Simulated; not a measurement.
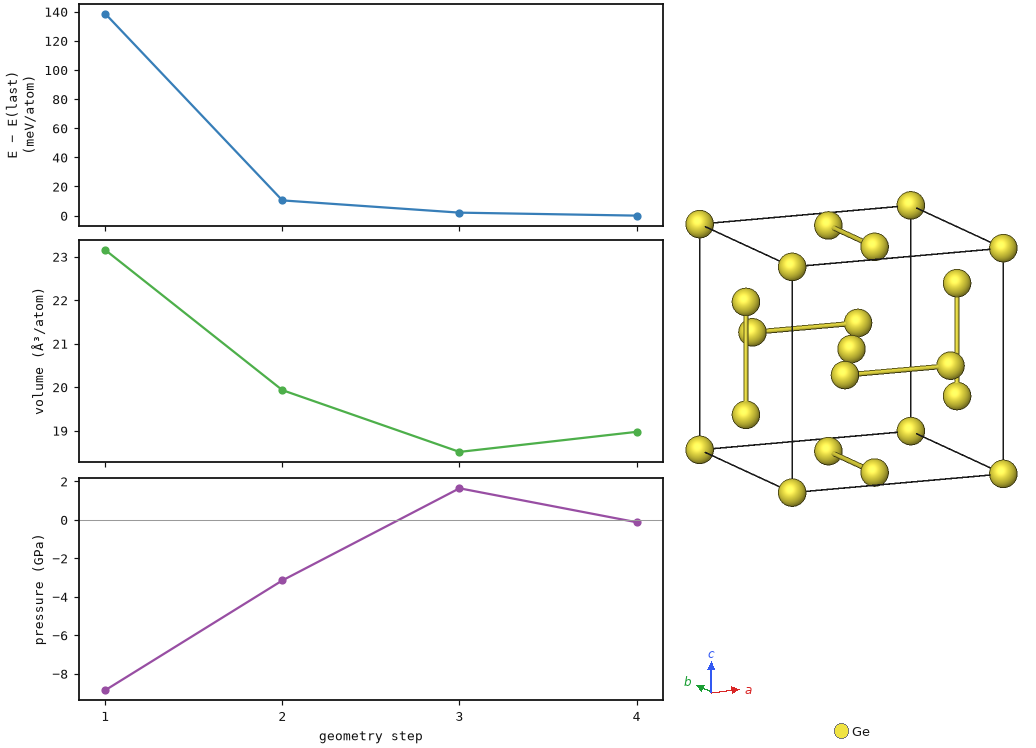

Beside the plot: the structure at the start.

History of a geometry optimisation. The run: Ge (Pm-3n, 8 atoms in the cell), by the program, DFT PBEsol, scalar-relativistic, plane waves, PAW; cutoff 420 eV, 4×4×4 k-mesh, Gaussian smearing of 0.1 eV. Atoms and cell relax. A closing SCF on a freshly chosen basis isn't drawn.

The optimisation met its thresholds at geometry 4, counting the start as the first. The energy fell by about 140 meV/atom from the first step to the last. All forces vanish by symmetry, so only the cell moves. The volume shrinks from 23.2 to 19.0 Å³ per atom (−18 %), overshooting to 18.5 at step 3, as the pressure goes from −8.9 GPa to −0.13 GPa.

Timing: the PBEsol cell relaxation behind this (8 atoms in its input) needed 21 s on one thread (processor not recorded). The program was a development build.
